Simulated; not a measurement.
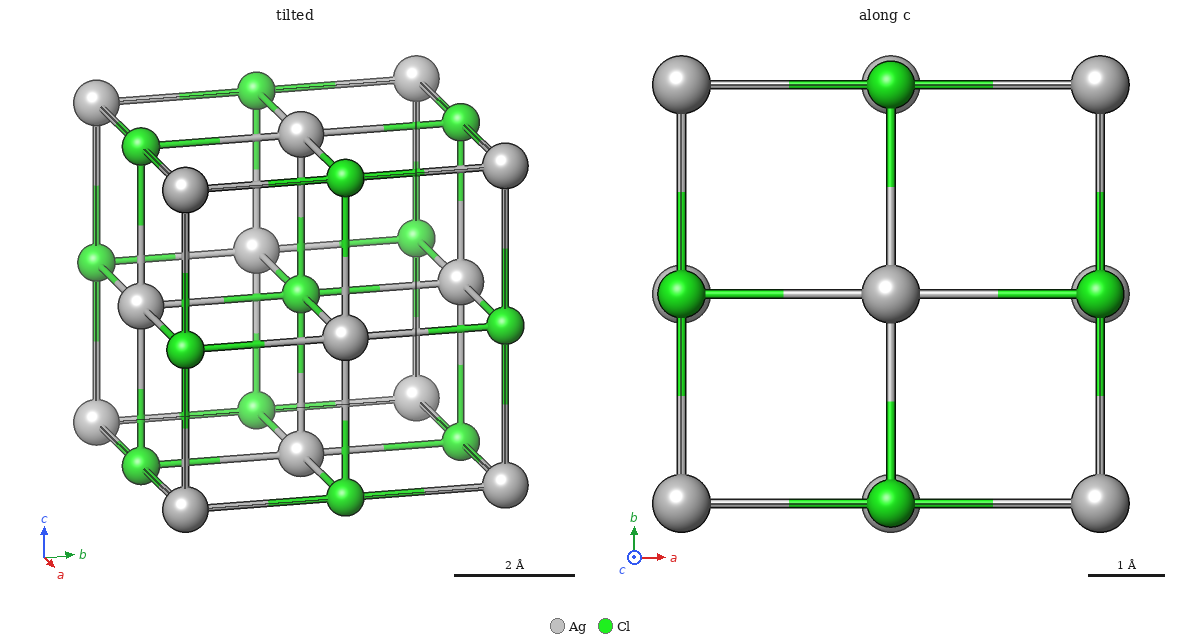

This ball-and-stick model is shown slightly off an axis and along the c axis. Lines trace the edges of the conventional unit cell.

AgCl, rock salt (NaCl type), space group Fm-3m (No. 225), a = 5.546 Å, b = 5.546 Å, c = 5.546 Å, α = 90.00°, β = 90.00°, γ = 90.00°. Source of the structure: a structure type filled with these elements by a generator (whether the compound takes this form wasn't checked). Earlier steps of the study, as a rule a relaxation of our own, may have changed the cell and positions, so they can lie some per cent off the listed ones. It went into a calculation with the program.

This one geometry was computed with an electronic-structure code (DFT, plane waves, PAW) at five levels of theory: r2SCAN, PBE, PBE0, PBE with spin-orbit coupling and HSE06. It was relaxed beforehand with r2SCAN.

### Which level gives the highest pressure at this volume, and what does that say about its equilibrium volume?

Highest: PBE (1.6 GPa), PBE0 (1.3 GPa), PBE with spin-orbit coupling (1.6 GPa) and HSE06 (1.4 GPa), which points to the largest equilibrium volume. Lowest, with the smallest volume: r2SCAN (0.0 GPa). Levels within 0.5 GPa of each other can't be told apart.

### How does the band gap change with the level of theory?

PBE with spin-orbit coupling: a gap of 0.87 eV, indirect; PBE: a gap of 0.91 eV, indirect; r2SCAN: a gap of 1.48 eV, indirect; HSE06: a gap of 2.41 eV, indirect; PBE0: a gap of 3.11 eV, indirect.

### Collect the results in a table.

| level | cutoff (eV) | k-mesh of the run's cell | gap (eV) | pressure (GPa) |
| --- | --- | --- | --- | --- |
| r2SCAN | 500 | 8×8×8 | 1.48 | 0.0 |
| PBE | 420 | 8×8×8 | 0.91 | 1.6 |
| PBE0 | 420 | 6×6×6 | 3.11 | 1.3 |
| PBE with spin-orbit coupling | 420 | 8×8×8 | 0.87 | 1.6 |
| HSE06 | 420 | 6×6×6 | 2.41 | 1.4 |

Gaps are taken on the k-mesh, the band path or extra points of each run.

Timing: 5 timed runs behind this (inputs of 2 atoms) took 1.4 to 73 s of wall time each (median 4.8 s), on 2 threads of AMD EPYC 7R43 (Zen 3). Of these: PBE band structure, 1.4 s; r2SCAN single point, 2.3 s; PBE0 single point, 71 s; HSE06 single point, 73 s. Launch command: `dft run input.yaml --threads 2 --pin off --max-ram 2211MiB --backend cpu --events-out ev --progress --plain --runs-dir out`. Each time covers all that its run computed. The hosts were shared, and the program was a development build.
